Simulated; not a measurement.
## Band-structure calculation of CdF2

- system: CdF2 (3 atoms in the cell)
- method: DFT, PBE, plane waves, PAW, no spin polarisation

The structure was built on a prototype by a generator. The geometry comes from this level: r2SCAN (a point of a series of strains).

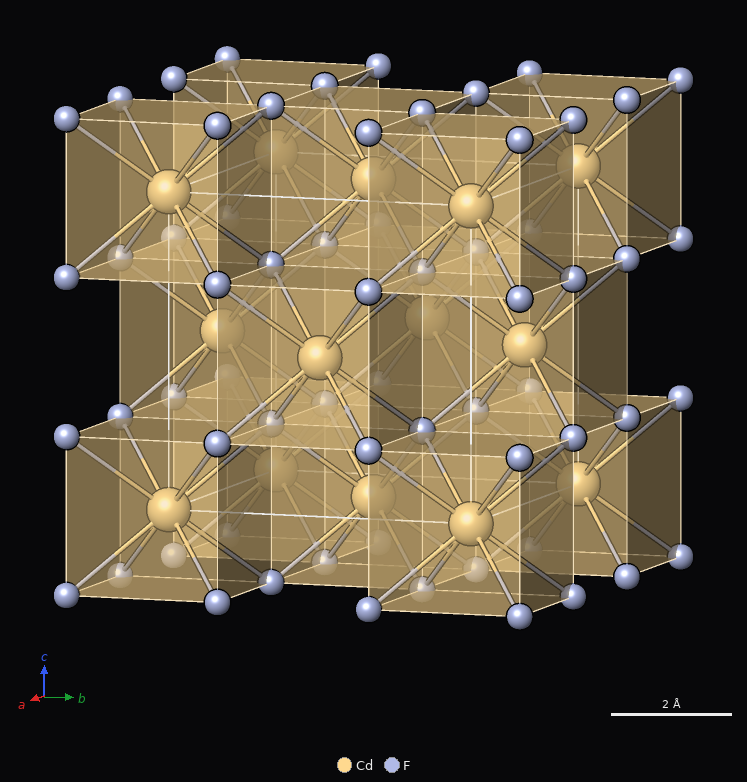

Figure 1. The input geometry (polyhedral view of the cell 4 times as large as that of the calculation, set on its symmetry axes, seen slightly off an axis; polyhedra are completed across the faces of the cell).

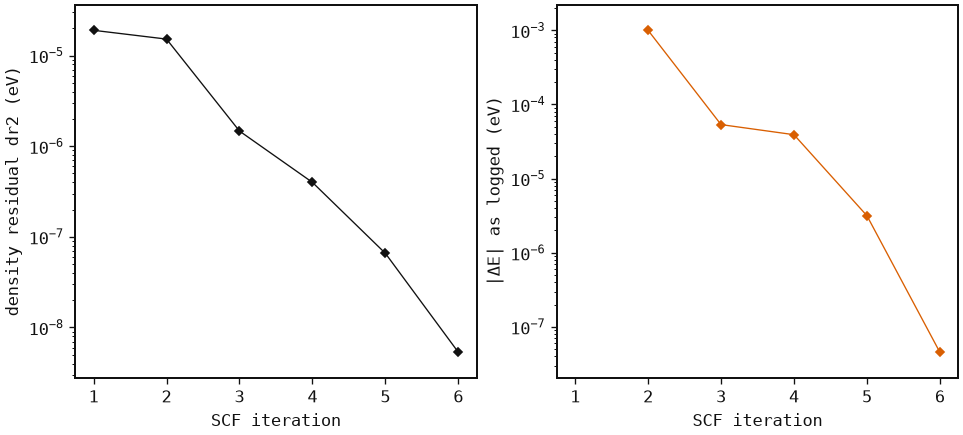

Figure 2. Convergence of the self-consistent field: density residual dr2 and size of the energy change against the SCF iteration. The residual falls at every step.

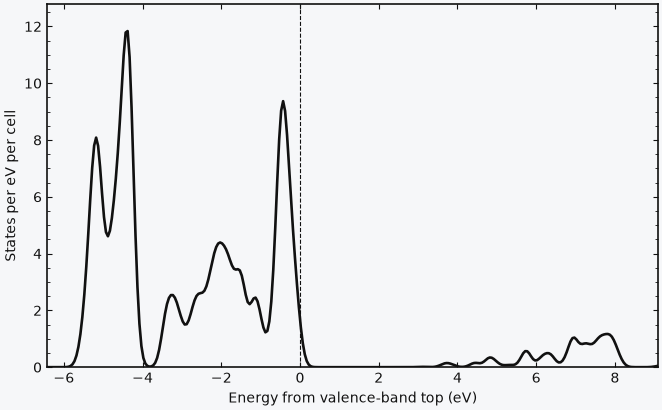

Figure 3. Density of states (the curve is built from the levels of the k mesh with Gaussians 0.3 eV wide, which also blur the band edges), with energies from the valence-band top. There is a gap of 3.10 eV on the k-point mesh. Small ripples come from the finite k-point mesh.

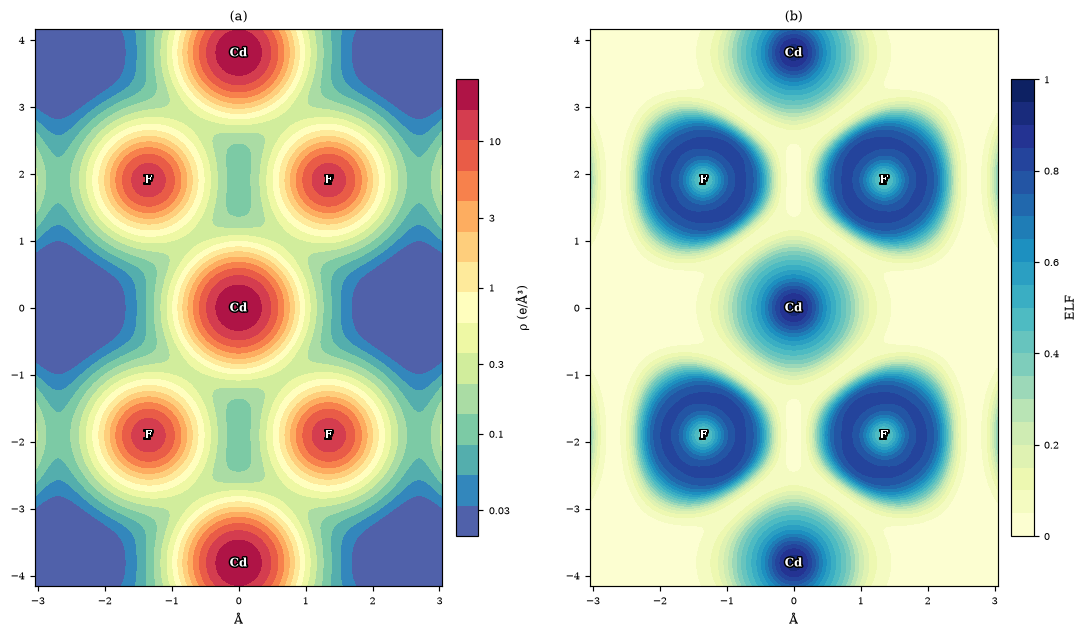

Figure 4. (a) valence electron density; (b) electron localisation function on the (011) plane of the conventional cell. Away from the nuclei the density in this plane falls to 0.007 e/Å³ at its lowest. The strong features right at Cd lie inside the PAW spheres (semicore, d or f shells) and say nothing about bonding. The plotted fields are those of the smooth pseudo-waves, so they aren't physical inside the PAW spheres.

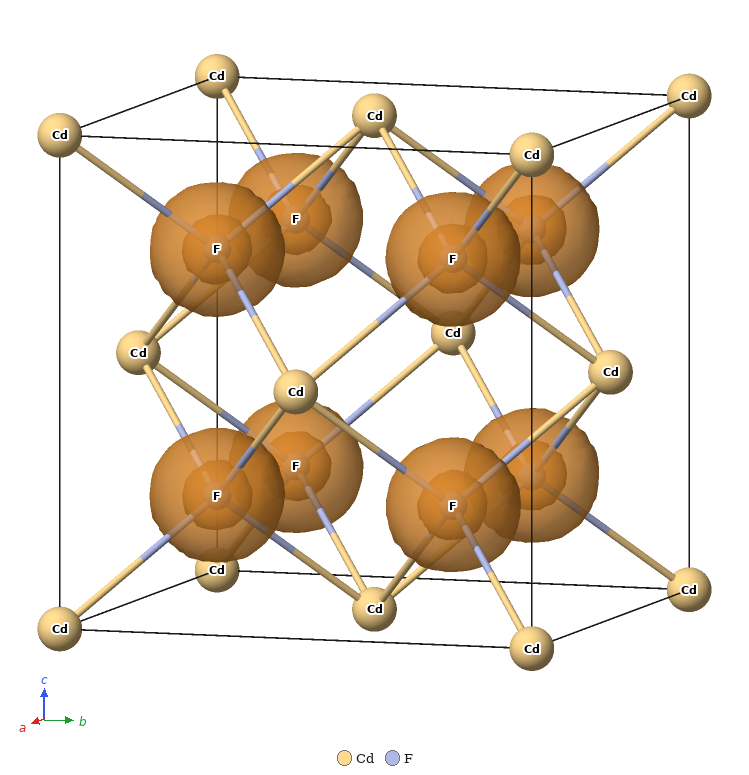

Figure 5. Isosurface of the ELF at 0.75 (orange), seen slightly off an axis. Core shells and regions of very low density are left out. Sticks mark near contacts. The outline is the cell set on symmetry axes. Along the contacts the grid gives the following. Cd–F (2.33 Å): the ELF is about 0.05 at the midpoint, which marks ionic bonding with no shared pair.

These pictures come from the run below.

Input file:
```yaml
crystal:
  lattice:
    - [0.0, 2.694177681, 2.694177681]
    - [2.694177681, 0.0, 2.694177681]
    - [2.694177681, 2.694177681, 0.0]
  atoms:
    - { symbol: Cd, position: [0.0, 0.0, 0.0] }
    - { symbol: F, position: [0.25, 0.25, 0.25] }
    - { symbol: F, position: [0.75, 0.75, 0.75] }
kpoints:
  mp_grid: { grid: [8, 8, 8] }
  band_path:
    path:
      - [0.0, 0.0, 0.0]
      - [0.5, 0.0, 0.5]
      - [0.625, 0.25, 0.625]
      - [0.375, 0.375, 0.75]
      - [0.5, 0.5, 0.5]
      - [0.5, 0.25, 0.75]
      - [0.25, -0.5, -0.25]
    npoints: 1
hamiltonian:
  xc: pbe
scf:
  occupations: { method: fermi_dirac, width: 0.02 }
  n_extra_bands: 4
output:
  forces: true
  stress: true
  eigenvalues: true
  write_density: true
  write_potential: true
  elf: true
  volumetric_format: npy
```

Command:
```bash
dft run input.yaml --threads 4 --pin off --max-ram 4608MiB --backend cpu --events-out ev --progress --plain --runs-dir out
```

The program's output:
```
scf.n_extra_bands = 4 over 17 filled bands (N_el = 34.0): the run solves 21 bands
Engine: dft, aarch64-unknown-linux-gnu
Pseudopotentials: kind: paw
Pseudopotential: Cd, paw, valence charge 20, recommended cutoff 420 eV (normal), Cd.paw
Pseudopotential: F, paw, valence charge 7, recommended cutoff 420 eV (normal), F.paw
Functional definition: PBE
  parameter kappa = 0.804
  parameter beta = 0.06672455060314922
  exchange = pbe_x(kappa = kappa, mu = beta*pi^2/3)
  correlation = pbe_c(beta = beta)
Crystal: 3 atoms, lattice volume = 39.112 Å³
Basis set: ecut = 420 eV, 749 PW (Γ), exchange–correlation on 54×54×54 points (8 copies of the dense FFT grid, shifted against one another)
Bands: 21, of which v1, the nominal top of the filled ones, is band 17 counted from 1 (16 counted from 0)
Symmetry: 48 space group operations
Space group: Fm-3m (ITA 225), of the structure as read, at distance tolerance 3.4e-5 Å
k-points: 29 of 512
Non-local potential: Cd, projectors of the file, l = 0: 3, l = 1: 2, l = 2: 2, l = 3: 1
Non-local potential: F, projectors of the file, l = 0: 2, l = 1: 2, l = 2: 1
PAW form: soft (Blöchl's): semilocal exchange-correlation on the pseudo side does not see the compensation charge
PAW one-centre angular grid: Cd, 590 points (default); XC on 64 Gauss nodes
PAW one-centre angular grid: F, 110 points (default); XC on 64 Gauss nodes
Initial density: superposition of atomic densities (neutral atoms: chi_scale 0, normalization atom), corrected by the library's trained network
Initial wavefunctions: pseudopotential atomic-orbital guess
Functional: x = pbe(κ = 0.804, μ = 0.2195149727645171), c = pbe(β = 0.06672455060314922)
SCF iter   1: F=—  HF=-9872.134647 eV  |F-HF|=—  |Δ(HF+E_count)|=         —  Δρ=5.57e-4  dr2=1.90e-5  ethr=1.77e-3  ⟨swp⟩=5.1  Hψ=2538  notcnv=0
preconditioner: auto → none  [insulator: Δε(μ)=3.099 eV  Ē_g=16.574 eV  σ=0.020 eV  W_gap=1.00  n_scr=14 (ndim 8)  ℏωp=30.3 eV  f_vac=0.125  D(μ)=0.00/eV (n_scr^D=0)  ε∞_Penn≈4.3]
SCF iter   2: F=—  HF=-9872.135649 eV  |F-HF|=—  |Δ(HF+E_count)|=   1.00e-3  Δρ=3.04e-4  dr2=1.52e-5  ethr=5.60e-8  ⟨swp⟩=3.0  Hψ=1669  notcnv=0
SCF iter   3: F=—  HF=-9872.135703 eV  |F-HF|=—  |Δ(HF+E_count)|=   5.35e-5  Δρ=1.72e-4  dr2=1.47e-6  ethr=4.48e-8  ⟨swp⟩=2.0  Hψ=939  notcnv=0
SCF iter   4: F=—  HF=-9872.135742 eV  |F-HF|=—  |Δ(HF+E_count)|=   3.91e-5  Δρ=6.03e-5  dr2=3.99e-7  ethr=4.33e-9  ⟨swp⟩=2.0  Hψ=986  notcnv=0
iter 5 did not close the SCF: its close was put off for the readings that it lacked (scf_convergence_deferred on its scf_iter line)
SCF iter   5: F=-9872.135745 eV  HF=-9872.135745 eV  |F-HF|=8.15e-9  |Δ(HF+E_count)|=   3.16e-6  Δρ=1.62e-5  dr2=6.58e-8  ethr=1.17e-9  ⟨swp⟩=2.0  Hψ=986  notcnv=0
SCF iter   6: F=-9872.135745 eV  HF=-9872.135745 eV  |F-HF|=1.10e-9  |Δ(HF+E_count)|=   4.55e-8  Δρ=4.88e-6  dr2=5.33e-9  ethr=1.93e-10  ⟨swp⟩=5.0  Hψ=3339  notcnv=0
SCF 1 converged in 6 iterations: F = -9872.135745 eV  dr2 = 5.33e-9
  greatest PAW one-centre occupation: 1.000 electrons in one spin orbital (limit 2), on the Cd atom at site 0 (counted from 0), in its partial waves of l = 1
NSCF: frozen V_eff on 7 k-points
SCF converged after 6 iterations
Free energy (F): -9872.135745 eV
Harris-Foulkes:  -9872.135745 eV  (|F-HF|=1.10e-9)
Internal energy: -9872.135745 eV  (E = F + TS)
E sigma→0 (E₀):  -9872.135745 eV
Fermi energy:    8.011907 eV
--- Per-component energies (eV) ---
  E_band       = -480.697291
  E_kinetic    = 918.926821
  E_local      = -4235.808698  (includes V_loc(G=0)·N_el)
  E_nonlocal   = 184.210922
  E_hartree    = 1877.450749
  E_xc         = -335.364464
  E_vxc        = -424.895381  (∫ρ·V_xc dr)
  E_paw        = -4487.948782  (= ΣΔE_a)
  E_vpaw       = -678.035436  (= ΣTr[D̂ρ^β])
  E_aug_tail   = 0.004137  (compensation charges beyond the density's cutoff)
  E_ewald      = -3793.606428
  E_smearing   = -0.000000  (= −TS)
  E_closure    = 0.000000  (closes the sum)
  Σ components = -9872.135745   (vs F -9872.135745, Δ=0.00e0)
--- Forces (eV/Å), atoms counted from 1 ---
  atom   1  Cd    -0.00000000    -0.00000000     0.00000000
  atom   2  F     -0.00000000     0.00000000     0.00000000
  atom   3  F      0.00000000     0.00000000     0.00000000
  max |Σ_I F_I| component: 6.94e-18 eV/Å
--- Stress (GPa, compression-positive) ---
        5.432889      -0.000000       0.000000
        0.000000       5.432889       0.000000
        0.000000      -0.000000       5.432889
  P = ⅓ Tr σ = 5.4329 GPa (54.329 kbar)
--- Band table (eV; the first three rows and the last of 29) ---
  k-point 0: bands = ["-91.9452", "-53.0528", "-53.0528", "-53.0528", "-14.3561", "-13.2578", "0.8324", "0.8324", "0.8324", "2.0371", "2.0371", "5.4639", "5.4639", "5.4639", "5.9428", "5.9428", "5.9428", "9.5407", "19.1411", "19.1411", "19.1411"]
  k-point 1: bands = ["-91.9452", "-53.0532", "-53.0529", "-53.0529", "-14.3065", "-13.3016", "0.8910", "0.8910", "0.9972", "2.0192", "2.0192", "4.9927", "5.3598", "5.3598", "5.8354", "5.9535", "5.9535", "10.1176", "18.4302", "19.3714", "19.3714"]
  k-point 2: bands = ["-91.9452", "-53.0540", "-53.0530", "-53.0530", "-14.1718", "-13.4203", "1.0263", "1.0263", "1.4406", "2.0046", "2.0046", "4.2644", "5.0786", "5.0786", "5.3178", "5.9892", "5.9892", "11.4158", "17.2567", "19.9669", "19.9669"]
  k-point 28: bands = ["-91.9451", "-53.0545", "-53.0545", "-53.0537", "-13.7597", "-13.7597", "1.4148", "1.7727", "1.7914", "1.9392", "1.9392", "2.9627", "3.8567", "4.9151", "4.9151", "5.8381", "6.4406", "14.5333", "17.9471", "18.1395", "18.1395"]
```

File bands.tsv:
```
# k_distance	band_0	band_1	band_2	band_3	band_4	band_5	band_6	band_7	band_8	band_9	band_10	band_11	band_12	band_13	band_14	band_15	band_16	band_17	band_18	band_19	band_20
# fermi_ev = 8.011907
# lock_threshold_ev = 1e-6
# [0, 0, 0] at k_distance = 0.000000
# [0.5, 0, 0.5] at k_distance = 1.166067
# [0.625, 0.25, 0.625] at k_distance = 1.578334
# [0.375, 0.375, 0.75] at k_distance = 2.292402
# [0.5, 0.5, 0.5] at k_distance = 3.006469
# [0.5, 0.25, 0.75] at k_distance = 3.831004
# [0.25, -0.5, -0.25] at k_distance = 5.674718
# levels_relative_to = fermi_ev
# free_energy_ev = -9872.135745
# largest_residual_norms_ev = 5.813e-4 2.600e-4 4.006e-4 2.829e-4 6.367e-4 5.971e-4 1.435e-4 7.413e-4 7.723e-4 7.227e-4 6.673e-4 7.333e-4 4.643e-4 5.727e-4 5.461e-4 2.602e-4 3.573e-4 5.698e-4 4.791e-4 1.389e-3 1.741e-3
0.000000	-99.957127	-61.064702	-61.064702	-61.064702	-22.368012	-21.269659	-7.179499	-7.179499	-7.179499	-5.974817	-5.974817	-2.548009	-2.548009	-2.548009	-2.069074	-2.069074	-2.069074	1.528750	11.129242	11.129242	11.129242
1.166067	-99.957013	-61.067182	-61.065678	-61.065678	-21.900345	-21.637820	-6.963574	-6.225907	-6.225907	-5.859960	-5.689414	-4.658749	-4.523539	-4.523539	-2.081102	-1.661197	-1.661197	6.454977	8.106792	10.369613	12.704170
1.578334	-99.957016	-61.066732	-61.066163	-61.065488	-21.823982	-21.722375	-6.759533	-6.348139	-6.056887	-6.033763	-5.947204	-4.947890	-4.090672	-3.883505	-2.523225	-1.919315	-1.770196	6.411025	9.189528	9.565634	12.894938
2.292402	-99.957016	-61.066732	-61.066163	-61.065488	-21.823982	-21.722375	-6.759533	-6.348139	-6.056887	-6.033763	-5.947204	-4.947890	-4.090672	-3.883505	-2.523225	-1.919315	-1.770196	6.411025	9.189528	9.565634	12.894938
3.006469	-99.957040	-61.067182	-61.065139	-61.065139	-21.831414	-21.756743	-6.840661	-6.840661	-5.904693	-5.904693	-5.719804	-4.335300	-3.844978	-3.410338	-3.410338	-1.967170	-1.967170	5.623602	7.588290	12.930962	12.930962
3.831004	-99.957013	-61.066413	-61.066413	-61.065649	-21.771628	-21.771628	-6.597122	-6.239171	-6.220544	-6.072702	-6.072702	-5.049232	-4.155214	-3.096786	-3.096786	-2.173848	-1.571262	6.521361	9.935167	10.127561	10.127561
5.674718	-99.957013	-61.066413	-61.066413	-61.065649	-21.771628	-21.771628	-6.597122	-6.239171	-6.220544	-6.072702	-6.072702	-5.049232	-4.155214	-3.096786	-3.096786	-2.173848	-1.571262	6.521361	9.935167	10.127561	10.127561
```

File rho_z.tsv:
```
# z_ang	rho[e/angstrom^3]
# format = dft-planar-average/11
# lattice	0.000000000	2.694177681	2.694177681
# lattice	2.694177681	0.000000000	2.694177681
# lattice	2.694177681	2.694177681	0.000000000
# sites	3
# site	48	0.000000000	0.000000000	0.000000000
# site	9	1.347088841	1.347088841	1.347088841
# site	9	4.041266522	4.041266522	4.041266522
0.000000	1.770931e0
0.141116	1.701042e0
0.282233	1.523011e0
0.423349	1.312184e0
0.564466	1.138650e0
0.705582	1.025292e0
0.846698	9.463234e-1
0.987815	8.575612e-1
1.128931	7.302838e-1
1.270048	5.690402e-1
1.411164	4.062238e-1
1.552280	2.778146e-1
1.693397	1.989356e-1
1.834513	1.637386e-1
1.975630	1.637386e-1
2.116746	1.989356e-1
2.257862	2.778146e-1
2.398979	4.062238e-1
2.540095	5.690402e-1
2.681211	7.302838e-1
2.822328	8.575612e-1
2.963444	9.463234e-1
3.104561	1.025292e0
3.245677	1.138650e0
3.386793	1.312184e0
3.527910	1.523011e0
3.669026	1.701042e0
```

File v_z.tsv:
```
# z_ang	v_es[eV]	v_tot[eV]
# format = dft-planar-average/11
# xc	pbe
# density_cutoff_ev	1680
# datasets	Cd=:simpson_from_first_knot:soft	F=:simpson_from_first_knot:soft
# lattice	0.000000000	2.694177681	2.694177681
# lattice	2.694177681	0.000000000	2.694177681
# lattice	2.694177681	2.694177681	0.000000000
# sites	3
# site	48	0.000000000	0.000000000	0.000000000
# site	9	1.347088841	1.347088841	1.347088841
# site	9	4.041266522	4.041266522	4.041266522
0.000000	4.675345e0	-7.710364e0
0.141116	4.487923e0	-7.873019e0
0.282233	4.010256e0	-8.312912e0
0.423349	3.545954e0	-8.644829e0
0.564466	3.324942e0	-8.600724e0
0.705582	3.456564e0	-8.117005e0
0.846698	4.046139e0	-7.004159e0
0.987815	5.053661e0	-5.383782e0
1.128931	6.357557e0	-3.382369e0
1.270048	7.833112e0	-1.118505e0
1.411164	9.324857e0	9.688544e-1
1.552280	1.075367e1	2.893707e0
1.693397	1.201458e1	4.652026e0
1.834513	1.276101e1	5.619419e0
1.975630	1.276101e1	5.619419e0
2.116746	1.201458e1	4.652026e0
2.257862	1.075367e1	2.893707e0
2.398979	9.324857e0	9.688544e-1
2.540095	7.833112e0	-1.118505e0
2.681211	6.357557e0	-3.382369e0
2.822328	5.053661e0	-5.383782e0
2.963444	4.046139e0	-7.004159e0
3.104561	3.456564e0	-8.117005e0
3.245677	3.324942e0	-8.600724e0
3.386793	3.545954e0	-8.644829e0
3.527910	4.010256e0	-8.312912e0
3.669026	4.487923e0	-7.873019e0
```

Summary:

- outcome: converged
- space group (tolerance 0.01 Å): Fm-3m (225)
- electrons treated: 34
- free energy: −9872.1357 eV
- Fermi energy: 8.012 eV
- gap on the k-point mesh: 3.10 eV
- pressure: 5.43 GPa
- largest force (length of the vector): under 0.001 eV/Å
- hardware: 4 threads of Arm Neoverse N1, 98 GiB of memory available, shared host
- wall time: 1.3 s (CPU time 3.5 s)
- peak memory: 0.3 GiB

The cell is under a pressure of 5.4 GPa at this level, so it is not at its volume of zero pressure.
